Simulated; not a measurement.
System: Zn (space group Fd-3m).

Method: plane-wave DFT, scalar-relativistic PAW made under PBE with cores redone for the functional, no dispersion; the given relaxed cell is scaled uniformly, energy at zero smearing counts from the unscaled cell, pressure at the given Fermi-Dirac smearing is positive in compression. All runs: no spin polarisation.

smearing width 0.1 eV; k mesh 11×11×11.

Settings that differ: r2SCAN: wave cutoff 500 eV; PBE: wave cutoff 420 eV; V(given) differs: r2SCAN 22.99 Å³/atom, PBE 24.70 Å³/atom.

What does the calculation give for the energy change per atom against V/V(given), with one curve for each functional? The cases: r2SCAN; PBE.

The fitted equilibrium volumes, smallest first, are r2SCAN 22.94, PBE 24.62 Å³/atom. The fitted bulk moduli, smallest first, are PBE 26.1, r2SCAN 34.5 GPa.

r2SCAN:
```tsv
V/V(given)	energy change per atom (meV)
0.88	44.89
0.92	17.73
0.96	3.78
1.00	0.00
1.04	4.00
1.08	14.08
1.12	28.97
```

PBE:
```tsv
V/V(given)	energy change per atom (meV)
0.88	35.67
0.92	14.05
0.96	2.96
1.00	0.00
1.04	3.46
1.08	11.88
1.12	23.97
```

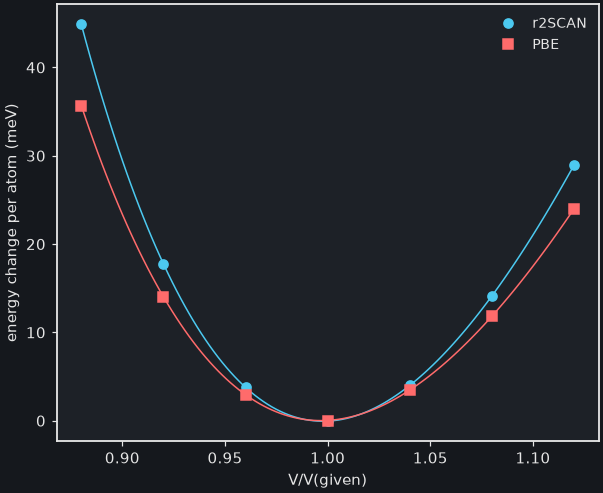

Wall times with 2 atoms in the input: PBE equation of state (7 runs), 3 to 4.9 s each; r2SCAN equation of state (7 runs), 6.6 to 12 s each. They ran on one thread of Intel Xeon Platinum 8259CL (Skylake/Cascade Lake). The times give a sense of scale, and aren't a controlled comparison. The hosts were shared, so the times are rough. The program was a development build.
